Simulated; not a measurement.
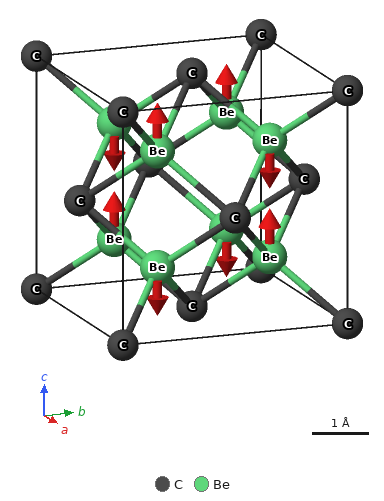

One vibrational mode of solid Be2C (a generated structure) at a fixed volume at the zone centre. The red arrows are the displacements of the atoms (eigenvector over the root of the mass), of arbitrary overall length and sign. A ball-and-stick model of the conventional cell (4 times the calculation's cell), seen slightly off an axis. Lengths and directions refer to the drawn axes.

Theory: DFT PBEsol, scalar-relativistic, plane waves, PAW. Settings: plane-wave cutoff 420 eV; k-point mesh 12 × 12 × 12; occupations fixed; no spin polarisation.

Frequencies are those without the non-analytic (LO–TO) term.

What mode is this, and where does it lie in the spectrum?

This is the T₂g mode (triply degenerate; one member of the set is drawn) at 21.2 THz, the highest optical level, Raman-active by symmetry. The C atoms stay at rest; atoms of one kind move against one another, with no net shift of their sublattice.

The PBEsol phonon run behind this took 64 s (wall time) on one thread (processor not recorded). Launch command: `dft run input.yaml --threads 1 --pin off --max-ram 1228MiB --backend cpu --events-out ev --progress --plain --runs-dir out`. The program was a development build.
